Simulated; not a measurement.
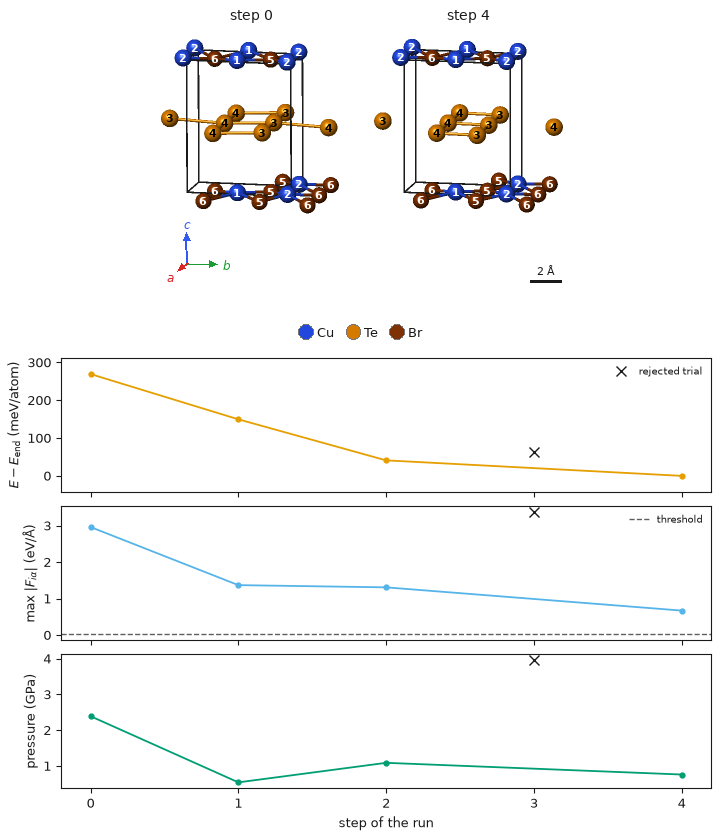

First and last geometry of a relaxation of solid CuTeBr (a generated structure, set up in P1) (coarse preliminary run), with the history of the run. A ball-and-stick model of the cell of the calculation, seen slightly off an axis.

Computed with DFT PBE, scalar-relativistic, plane waves, PAW. (plane-wave cutoff 420 eV; k-point mesh 6 × 4 × 4; occupations gaussian; smearing width 0.2 eV; no spin polarisation; cell and atoms relaxed; force threshold 0.025 eV/Å; at most 60 steps)

Did the run converge, and what did it change?

The run was cut off at its time limit before it had confirmed the relaxation, so the last structure need not be the relaxed one. After 3 accepted moves (4 points after the start) the energy has fallen by 269 meV per atom. The largest force component goes from 3 to 0.67 eV/Å. Pressure: 2.39 GPa at the start and 0.76 GPa at the end. The line search rejected the trial step at point 3 of the run, counted from 0. The atom that moves furthest relative to the cell is Te4 (0.39 Å along +b). Largest moves by element: Te 0.39 Å, Cu 0.24 Å, Br 0.24 Å. Cell: a 3.429 → 3.457 Å (+0.8 %), b 6.970 → 7.097 Å (+1.8 %), c 8.920 → 8.942 Å (+0.3 %), α 90.3° → 89.9°, β 89.3° → 89.1°, γ 92.8° → 92.1°. Volume +3.0 %. Among the contacts that change: Te3–Te4 3.661 → 4.378 Å, Te3–Te4 (another image) 3.323 → 2.720 Å, Cu1–Br5 2.701 → 2.331 Å, Cu2–Br5 2.145 → 2.464 Å. Among the angles between lasting bonds that change: Br5–Cu1–Br6 110.1° → 96.7°, Cu1–Br5–Cu2 83.3° → 92.3°, Cu1–Br5–Cu2 94.3° → 85.3°. The space group stays P1 (No. 1). The run took 4.2 min on 1 thread of Arm Neoverse V2, with other jobs on the host, peak memory 0.67 GiB.
